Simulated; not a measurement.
**Run report: MgAgH₃, geometry relaxation (part 2 of 2)**

The same run, continued: MgAgH₃ (10 atoms in the cell); DFT, PBEsol, plane waves, PAW, no spin polarisation; cutoff 420 eV, 6×6×6 k-mesh, Fermi–Dirac smearing of 0.03 eV. The structure was built on a prototype by a generator; it need not be a known phase.

Geometry of the input (Å; fractional positions):
```
0.0000  3.9560  3.9560
3.9560  0.0000  3.9560
3.9560  3.9560  0.0000
Mg 0.2500  0.2500  0.2500
Mg 0.7500  0.7500  0.7500
Ag 0.5000  0.5000  0.5000
Ag 0.0000  0.0000  0.0000
H  0.2230  0.2230  0.7770
H  0.2230  0.7770  0.7770
H  0.7770  0.7770  0.2230
H  0.2230  0.7770  0.2230
H  0.7770  0.2230  0.7770
H  0.7770  0.2230  0.2230
```

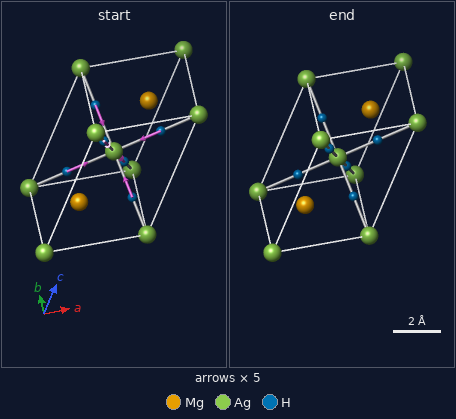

Fig. 1: Before (left) and after (right) the relaxation, at one scale (ball-and-stick view of the cell of the calculation, seen at an oblique angle). The pink arrows give the displacements (without the part carried along by the change of the cell), magnified 5 times. Over 4 geometry steps the energy falls by 135 meV per atom. Largest force component: 1 eV/Å at the start, under 0.0001 eV/Å at the end. Pressure: −6.70 GPa at the start and 0.00 GPa at the end. The largest moves relative to the cell, 0.20 Å, are those of H5, H6, H7, H8, H9 and H10. Mg and Ag stay in place. The drawn cell changes as follows: a = b = c 5.595 → 5.264 Å (−5.9 %); the volume changes by −16.7 %. Among the contacts that change: Ag3–H10 2.192 → 1.861 Å, Ag4–H10 1.764 → 1.861 Å. The space group (tolerance 0.01 Å) goes from Fm-3m (No. 225) to Pm-3m (No. 221). The energy change given includes the shifts at the re-selections in mid-walk, which come without any move. A last SCF at the same geometry on a re-selected plane-wave basis shifts the energy by +0.0 meV per atom. (Atoms are counted from 1 in the order of the input.)

```
basis re-selected at this cell: Δ(F+E_penalty+E_count) = +3.341e-5 eV, ΔP = -0.000 GPa vs the last step (what re-selecting the basis moved, of the pressure what is left beyond the Pulay correction that the steps carried, after the strain that the cell walked since its last selection, with what the two solves' SCF thresholds leave and, on support functions, any second-order correction that the steps lacked; it is no measure of the basis error at this ecutwfc). This SCF's stress stands 7.81e-4 GPa from its target on what of the cell is left free (relax.cell.stress_tol is 5.00e-2 GPa) and its largest allowed force component is 1.77e-5 eV/Å (relax.f_tol is 1.00e-2 eV/Å): within both
SCF converged after 3 iterations
Free energy (F): -18959.612896 eV
Harris-Foulkes:  -18959.612896 eV  (|F-HF|=4.00e-11)
Internal energy: -18959.600587 eV  (E = F + TS)
E sigma→0 (E₀):  -18959.606742 eV
Entropy (-TS):   -0.012309 eV (-1.231 meV/atom)
Fermi energy:    9.757073 eV
--- Per-component energies (eV) ---
  E_band       = -1473.663200
  E_kinetic    = 1280.236407
  E_local      = -9234.310806  (includes V_loc(G=0)·N_el)
  E_nonlocal   = 362.175821
  E_hartree    = 3803.609729
  E_xc         = -477.133450
  E_vxc        = -611.600876  (∫ρ·V_xc dr)
  E_paw        = -8232.477537  (= ΣΔE_a)
  E_vpaw       = -877.377643  (= ΣTr[D̂ρ^β])
  E_aug_tail   = -0.005723  (compensation charges beyond the density's cutoff)
  E_ewald      = -6462.458230
  E_core_change = 0.763203  (= ΣΔE_core)
  E_smearing   = -0.012309  (= −TS)
  E_closure    = 0.000000  (closes the sum)
  Σ components = -18959.612896   (vs F -18959.612896, Δ=0.00e0)
--- Forces (eV/Å), atoms counted from 1 ---
  atom   1  Mg     0.00000000    -0.00000000    -0.00000000
  atom   2  Mg    -0.00000000     0.00000000    -0.00000000
  atom   3  Ag    -0.00000000     0.00000000    -0.00000000
  atom   4  Ag    -0.00000000    -0.00000000     0.00000000
  atom   5  H     -0.00000000    -0.00000000    -0.00001771
  atom   6  H      0.00001771    -0.00000000    -0.00000000
  atom   7  H      0.00000000     0.00000000     0.00001771
  atom   8  H      0.00000000    -0.00001771     0.00000000
  atom   9  H     -0.00000000     0.00001771    -0.00000000
  atom  10  H     -0.00001771     0.00000000     0.00000000
  max |Σ_I F_I| component: 1.26e-20 eV/Å
--- Stress (GPa, compression-positive) ---
       -0.000781      -0.000000      -0.000000
       -0.000000      -0.000781      -0.000000
       -0.000000      -0.000000      -0.000781
  P = ⅓ Tr σ = -0.0008 GPa (-0.008 kbar)
--- Band table (eV; the first three rows and the last of 16) ---
  k-point 0: bands = ["-83.9756", "-83.9752", "-67.7518", "-67.7515", "-47.4714", "-47.4714", "-47.4714", "-47.4668", "-47.4668", "-47.4668", "-34.6934", "-34.6934", "-34.6934", "-34.6913", "-34.6913", "-34.6913", "-0.8960", "1.2740", "1.2740", "3.1226", "3.1226", "3.1226", "3.7685", "3.7685", "3.8407", "3.8407", "3.8407", "4.5688", "4.5688", "4.5688", "9.6737", "10.8961", "11.0060", "11.0060", "11.1918", "11.1918", "11.1918", "11.6810", "11.6810", "11.6810", "12.6316", "18.8949"]
  k-point 1: bands = ["-83.9755", "-83.9752", "-67.7518", "-67.7515", "-47.4711", "-47.4711", "-47.4711", "-47.4671", "-47.4671", "-47.4671", "-34.6932", "-34.6932", "-34.6932", "-34.6915", "-34.6915", "-34.6915", "-0.6787", "1.3465", "1.3465", "3.0474", "3.1165", "3.1165", "3.2662", "3.2662", "3.7986", "3.8062", "3.8062", "3.9442", "5.2439", "5.2439", "9.7810", "9.7810", "9.9342", "10.5933", "10.6434", "11.4167", "11.4167", "12.6603", "13.0454", "13.0454", "14.0704", "17.7938"]
  k-point 2: bands = ["-83.9755", "-83.9753", "-67.7517", "-67.7516", "-47.4702", "-47.4702", "-47.4702", "-47.4679", "-47.4679", "-47.4679", "-34.6929", "-34.6929", "-34.6929", "-34.6919", "-34.6919", "-34.6919", "-0.0394", "1.5679", "1.5679", "2.2338", "2.4916", "2.4916", "3.3491", "3.3491", "3.4497", "3.6782", "3.7017", "3.7017", "6.2526", "6.2526", "8.4714", "8.4714", "9.5106", "9.7702", "12.1125", "12.1125", "12.1999", "14.1794", "14.1794", "14.8796", "15.6298", "16.6114"]
  k-point 15: bands = ["-83.9754", "-83.9754", "-67.7517", "-67.7516", "-47.4718", "-47.4717", "-47.4704", "-47.4678", "-47.4665", "-47.4664", "-34.6938", "-34.6936", "-34.6930", "-34.6918", "-34.6911", "-34.6910", "0.6941", "1.0810", "1.5586", "2.3567", "2.6059", "2.8124", "3.5804", "3.5888", "3.6115", "3.6327", "3.6814", "3.8032", "4.3238", "4.3793", "7.2806", "9.6631", "9.8705", "10.8144", "13.5885", "13.6805", "13.8320", "14.0066", "14.5841", "15.8270", "15.8571", "16.3559"]
--- Relaxed structure (5 steps of the walk, 5 accepted, 2 SCFs on fresh bases) ---
  F+E_penalty+E_count = -18959.61289625 eV   max|allowed force component| = 1.771e-5 eV/Å   (the final SCF, on the basis selected at the relaxed cell)
  cell:  # Å, volume = 103.1641 Å³
    - [-8.996516173263196e-34, 3.7224842734631283, 3.7224842734631283]
    - [3.7224842734631283, -5.1749872932276626e-34, 3.7224842734631283]
    - [3.7224842734631283, 3.7224842734631283, 6.369215041119487e-34]
  atoms:
    - { symbol: Mg, position: [0.25000000000000006, 0.25000000000000006, 0.25000000000000006] }
    - { symbol: Mg, position: [0.75, 0.75, 0.75] }
    - { symbol: Ag, position: [0.5000000000000001, 0.5000000000000001, 0.5000000000000001] }
    - { symbol: Ag, position: [-4.034212302382897e-18, -8.770026744310648e-19, 2.6310080232931944e-18] }
    - { symbol: H, position: [0.25000026918473317, 0.25000026918473317, 0.749999730815267] }
    - { symbol: H, position: [0.25000026918473317, 0.749999730815267, 0.7499997308152672] }
    - { symbol: H, position: [0.7499997308152672, 0.7499997308152672, 0.25000026918473306] }
    - { symbol: H, position: [0.25000026918473317, 0.749999730815267, 0.25000026918473317] }
    - { symbol: H, position: [0.7499997308152672, 0.25000026918473306, 0.7499997308152672] }
    - { symbol: H, position: [0.749999730815267, 0.25000026918473317, 0.25000026918473317] }
```

File rho_z.tsv:
```
# z_ang	rho[e/angstrom^3]
# format = dft-planar-average/11
# lattice	-0.000000000	3.722484273	3.722484273
# lattice	3.722484273	-0.000000000	3.722484273
# lattice	3.722484273	3.722484273	0.000000000
# sites	10
# site	12	1.861242137	1.861242137	1.861242137
# site	12	5.583726410	5.583726410	5.583726410
# site	47	3.722484273	3.722484273	3.722484273
# site	47	0.000000000	-0.000000000	-0.000000000
# site	1	3.722484273	3.722484273	1.861244141
# site	1	5.583724406	3.722484273	3.722484273
# site	1	3.722484273	3.722484273	5.583724406
# site	1	3.722484273	1.861244141	3.722484273
# site	1	3.722484273	5.583724406	3.722484273
# site	1	1.861244141	3.722484273	3.722484273
0.000000	8.483972e-1
0.146233	8.122579e-1
0.292466	7.154882e-1
0.438699	5.886852e-1
0.584932	4.748120e-1
0.731165	4.219493e-1
0.877398	4.624042e-1
1.023631	5.826495e-1
1.169864	7.147650e-1
1.316097	7.722524e-1
1.462330	7.147653e-1
1.608563	5.826499e-1
1.754796	4.624046e-1
1.901029	4.219496e-1
2.047262	4.748123e-1
2.193495	5.886854e-1
2.339728	7.154884e-1
2.485961	8.122581e-1
2.632194	8.483974e-1
2.778427	8.122581e-1
2.924660	7.154884e-1
3.070893	5.886854e-1
3.217126	4.748123e-1
3.363359	4.219496e-1
3.509592	4.624046e-1
3.655825	5.826499e-1
3.802058	7.147653e-1
3.948291	7.722524e-1
4.094524	7.147650e-1
4.240757	5.826495e-1
4.386990	4.624042e-1
4.533223	4.219493e-1
4.679456	4.748120e-1
4.825689	5.886852e-1
4.971922	7.154882e-1
5.118155	8.122579e-1
```

File v_z.tsv:
```
# z_ang	v_es[eV]	v_tot[eV]
# format = dft-planar-average/11
# xc	pbesol
# density_cutoff_ev	1680
# datasets	Mg=:simpson_from_first_knot:soft:shift=-930636	Ag=:simpson_from_first_knot:soft:shift=-955930	H=:simpson_from_first_knot:soft
# lattice	-0.000000000	3.722484273	3.722484273
# lattice	3.722484273	-0.000000000	3.722484273
# lattice	3.722484273	3.722484273	0.000000000
# sites	10
# site	12	1.861242137	1.861242137	1.861242137
# site	12	5.583726410	5.583726410	5.583726410
# site	47	3.722484273	3.722484273	3.722484273
# site	47	0.000000000	-0.000000000	-0.000000000
# site	1	3.722484273	3.722484273	1.861244141
# site	1	5.583724406	3.722484273	3.722484273
# site	1	3.722484273	3.722484273	5.583724406
# site	1	3.722484273	1.861244141	3.722484273
# site	1	3.722484273	5.583724406	3.722484273
# site	1	1.861244141	3.722484273	3.722484273
0.000000	5.251612e0	-4.501464e0
0.146233	5.275759e0	-4.437860e0
0.292466	5.318178e0	-4.347832e0
0.438699	5.329634e0	-4.346591e0
0.584932	5.183923e0	-4.555751e0
0.731165	4.852023e0	-4.998643e0
0.877398	4.134948e0	-5.842221e0
1.023631	3.069422e0	-7.017939e0
1.169864	2.152216e0	-8.006860e0
1.316097	1.754462e0	-8.426733e0
1.462330	2.152204e0	-8.006873e0
1.608563	3.069405e0	-7.017959e0
1.754796	4.134933e0	-5.842239e0
1.901029	4.852017e0	-4.998652e0
2.047262	5.183919e0	-4.555759e0
2.193495	5.329631e0	-4.346597e0
2.339728	5.318176e0	-4.347838e0
2.485961	5.275758e0	-4.437864e0
2.632194	5.251611e0	-4.501468e0
2.778427	5.275758e0	-4.437864e0
2.924660	5.318176e0	-4.347838e0
3.070893	5.329631e0	-4.346597e0
3.217126	5.183919e0	-4.555759e0
3.363359	4.852017e0	-4.998652e0
3.509592	4.134933e0	-5.842239e0
3.655825	3.069405e0	-7.017959e0
3.802058	2.152204e0	-8.006873e0
3.948291	1.754462e0	-8.426733e0
4.094524	2.152216e0	-8.006860e0
4.240757	3.069422e0	-7.017939e0
4.386990	4.134948e0	-5.842221e0
4.533223	4.852023e0	-4.998643e0
4.679456	5.183923e0	-4.555751e0
4.825689	5.329634e0	-4.346591e0
4.971922	5.318178e0	-4.347832e0
5.118155	5.275759e0	-4.437860e0
```

Trajectory as extended XYZ (Å, eV, eV/Å), 7 frames, from step=1 to step=7:
```
10
Lattice="0.0000 3.9560 3.9560 3.9560 0.0000 3.9560 3.9560 3.9560 0.0000" Properties=species:S:1:pos:R:3:forces:R:3 step=1 energy=-18958.26123 pressure_GPa=-6.70
Mg    1.9780    1.9780    1.9780    0.0000   0.0000   0.0000
Mg    5.9340    5.9340    5.9340    0.0000   0.0000   0.0000
Ag    3.9560    3.9560    3.9560    0.0000   0.0000   0.0000
Ag    0.0000    0.0000    0.0000    0.0000   0.0000   0.0000
H     3.9560    3.9560    1.7641    0.0000   0.0000   1.0327
H     6.1480    3.9560    3.9560   -1.0327   0.0000   0.0000
H     3.9560    3.9560    6.1480    0.0000   0.0000  -1.0327
H     3.9560    1.7641    3.9560    0.0000   1.0327   0.0000
H     3.9560    6.1480    3.9560    0.0000  -1.0327   0.0000
H     1.7641    3.9560    3.9560    1.0327   0.0000   0.0000
10
Lattice="0.0000 3.7674 3.7674 3.7674 0.0000 3.7674 3.7674 3.7674 0.0000" Properties=species:S:1:pos:R:3:forces:R:3 step=2 energy=-18959.48394 pressure_GPa=-2.02
Mg    1.8837    1.8837    1.8837    0.0000   0.0000   0.0000
Mg    5.6511    5.6511    5.6511    0.0000   0.0000   0.0000
Ag    3.7674    3.7674    3.7674    0.0000   0.0000   0.0000
Ag    0.0000    0.0000    0.0000    0.0000   0.0000   0.0000
H     3.7674    3.7674    1.8158    0.0000   0.0000   0.5295
H     5.7190    3.7674    3.7674   -0.5295   0.0000   0.0000
H     3.7674    3.7674    5.7190    0.0000   0.0000  -0.5295
H     3.7674    1.8158    3.7674    0.0000   0.5295   0.0000
H     3.7674    5.7190    3.7674    0.0000  -0.5295   0.0000
H     1.8158    3.7674    3.7674    0.5295   0.0000   0.0000
10
Lattice="0.0000 3.6789 3.6789 3.6789 0.0000 3.6789 3.6789 3.6789 0.0000" Properties=species:S:1:pos:R:3:forces:R:3 step=3 energy=-18959.53202 pressure_GPa=3.17
Mg    1.8395    1.8395    1.8395    0.0000   0.0000   0.0000
Mg    5.5184    5.5184    5.5184    0.0000   0.0000   0.0000
Ag    3.6789    3.6789    3.6789    0.0000   0.0000   0.0000
Ag    0.0000    0.0000    0.0000    0.0000   0.0000   0.0000
H     3.6789    3.6789    1.8850    0.0000   0.0000  -0.4468
H     5.4729    3.6789    3.6789    0.4468   0.0000   0.0000
H     3.6789    3.6789    5.4729    0.0000   0.0000   0.4468
H     3.6789    1.8850    3.6789    0.0000  -0.4468   0.0000
H     3.6789    5.4729    3.6789    0.0000   0.4468   0.0000
H     1.8850    3.6789    3.6789   -0.4468   0.0000   0.0000
10
Lattice="0.0000 3.7238 3.7238 3.7238 0.0000 3.7238 3.7238 3.7238 0.0000" Properties=species:S:1:pos:R:3:forces:R:3 step=4 energy=-18959.62273 pressure_GPa=-0.02
Mg    1.8619    1.8619    1.8619    0.0000   0.0000   0.0000
Mg    5.5857    5.5857    5.5857    0.0000   0.0000   0.0000
Ag    3.7238    3.7238    3.7238    0.0000   0.0000   0.0000
Ag    0.0000    0.0000    0.0000    0.0000   0.0000   0.0000
H     3.7238    3.7238    1.8625    0.0000   0.0000  -0.0052
H     5.5851    3.7238    3.7238    0.0052   0.0000   0.0000
H     3.7238    3.7238    5.5851    0.0000   0.0000   0.0052
H     3.7238    1.8625    3.7238    0.0000  -0.0052   0.0000
H     3.7238    5.5851    3.7238    0.0000   0.0052   0.0000
H     1.8625    3.7238    3.7238   -0.0052   0.0000   0.0000
10
Lattice="0.0000 3.7238 3.7238 3.7238 0.0000 3.7238 3.7238 3.7238 0.0000" Properties=species:S:1:pos:R:3:forces:R:3 step=5 energy=-18959.61281 pressure_GPa=-0.08
Mg    1.8619    1.8619    1.8619    0.0000   0.0000   0.0000
Mg    5.5857    5.5857    5.5857    0.0000   0.0000   0.0000
Ag    3.7238    3.7238    3.7238    0.0000   0.0000   0.0000
Ag    0.0000    0.0000    0.0000    0.0000   0.0000   0.0000
H     3.7238    3.7238    1.8625    0.0000   0.0000  -0.0052
H     5.5851    3.7238    3.7238    0.0052   0.0000   0.0000
H     3.7238    3.7238    5.5851    0.0000   0.0000   0.0052
H     3.7238    1.8625    3.7238    0.0000  -0.0052   0.0000
H     3.7238    5.5851    3.7238    0.0000   0.0052   0.0000
H     1.8625    3.7238    3.7238   -0.0052   0.0000   0.0000
10
Lattice="0.0000 3.7225 3.7225 3.7225 0.0000 3.7225 3.7225 3.7225 0.0000" Properties=species:S:1:pos:R:3:forces:R:3 step=6 energy=-18959.61293 pressure_GPa=-0.00
Mg    1.8612    1.8612    1.8612    0.0000   0.0000   0.0000
Mg    5.5837    5.5837    5.5837    0.0000   0.0000   0.0000
Ag    3.7225    3.7225    3.7225    0.0000   0.0000   0.0000
Ag    0.0000    0.0000    0.0000    0.0000   0.0000   0.0000
H     3.7225    3.7225    1.8612    0.0000   0.0000   0.0000
H     5.5837    3.7225    3.7225    0.0000   0.0000   0.0000
H     3.7225    3.7225    5.5837    0.0000   0.0000   0.0000
H     3.7225    1.8612    3.7225    0.0000   0.0000   0.0000
H     3.7225    5.5837    3.7225    0.0000   0.0000   0.0000
H     1.8612    3.7225    3.7225    0.0000   0.0000   0.0000
10
Lattice="0.0000 3.7225 3.7225 3.7225 0.0000 3.7225 3.7225 3.7225 0.0000" Properties=species:S:1:pos:R:3:forces:R:3 step=7 energy=-18959.61290 pressure_GPa=-0.00
Mg    1.8612    1.8612    1.8612    0.0000   0.0000   0.0000
Mg    5.5837    5.5837    5.5837    0.0000   0.0000   0.0000
Ag    3.7225    3.7225    3.7225    0.0000   0.0000   0.0000
Ag    0.0000    0.0000    0.0000    0.0000   0.0000   0.0000
H     3.7225    3.7225    1.8612    0.0000   0.0000   0.0000
H     5.5837    3.7225    3.7225    0.0000   0.0000   0.0000
H     3.7225    3.7225    5.5837    0.0000   0.0000   0.0000
H     3.7225    1.8612    3.7225    0.0000   0.0000   0.0000
H     3.7225    5.5837    3.7225    0.0000   0.0000   0.0000
H     1.8612    3.7225    3.7225    0.0000   0.0000   0.0000
```

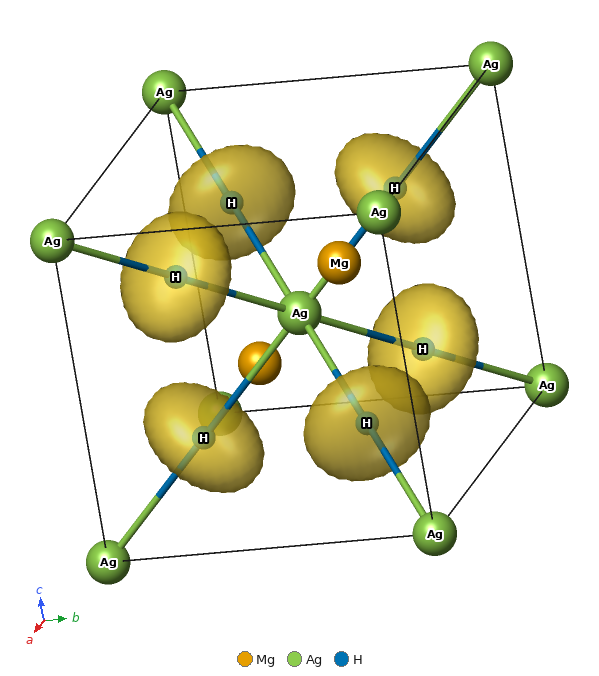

Fig. 2: Isosurface of the electron localisation function at 0.75 (yellow), seen slightly off an axis. Core shells and regions of very low density are left out. Sticks mark near contacts. The outline is the calculation cell. Profiles from the grid: Ag–H (1.86 Å): the ELF climbs to about 1 towards the hydrogen, as it does in any bond to H. The fields are those of the smooth PAW valence density.

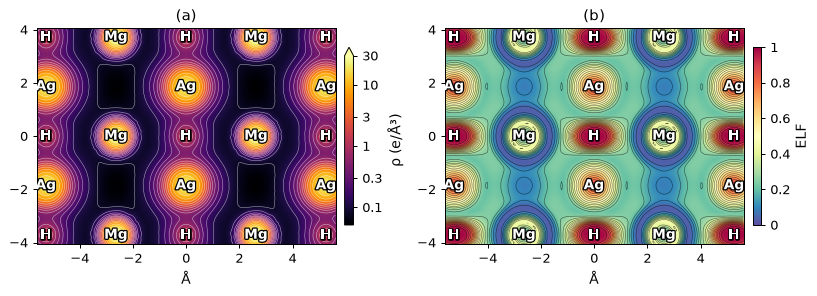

Fig. 3: (a) valence charge density (pseudo); (b) electron localisation function on the (011̄) plane of the calculation cell. Ag–H (1.86 Å): the density is about 0.97 e/Å³ at the midpoint, with its minimum of 0.49 e/Å³ about 1.2 Å from Ag; the ELF climbs to about 1 towards the hydrogen. Away from the nuclei the density in this plane falls to 0.05 e/Å³ at its lowest. The strong features right at Ag lie inside the PAW spheres (semicore, d or f shells) and say nothing about bonding.

Results in brief:

```tsv
quantity	value
outcome	converged
space group (tolerance 0.01 Å)	Fm-3m (225) → Pm-3m (221)
electrons treated	64
free energy	−18959.6129 eV
Fermi energy	9.757 eV
band gap	none (metallic)
pressure	0.00 GPa
final volume	103.16 Å³
largest force (length of the vector) at the end	under 0.001 eV/Å
final cell	a = 5.264 Å, b = 5.264 Å, c = 5.264 Å, α = 60.00°, β = 60.00°, γ = 60.00°
wall time	10 s (CPU time 36 s)
peak memory	0.48 GiB
```

Hardware: 4 threads of Arm Neoverse V1. The host was shared with other jobs. The program was a development build.
